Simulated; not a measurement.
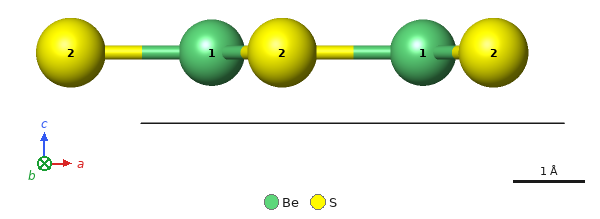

Reference structure: a slab of composition BeS at its r2SCAN-relaxed geometry. Style: ball-and-stick. Shown: the 2 × 2 repeat of the cell, outlined in the plane, without the vacuum, along the b axis.

Computed with DFT, PBE, plane waves, PAW. Settings: plane-wave cutoff 420 eV; k-point mesh 12 × 12 × 1; occupations fermi dirac; smearing width 0.02 eV; no spin polarisation.

Now this is done to it. The cell is strained by 0.0 % along the normal (+c) and −5.0 % across it (volume −9.8 %). The atoms were relaxed with r2SCAN under that strain, and this is a single point on that geometry.

### What is the effect?

Among the bonded contacts that change: Be–S 1.991 → 1.892 Å. The space group stays P-6m2 (No. 187). Energy change: +108 meV per atom. All forces vanish by symmetry. The band gap goes from 4.48 to 4.43 eV.

Drawn alike, the variant:

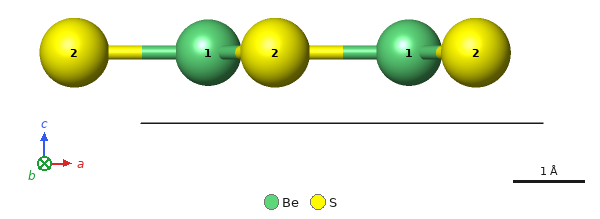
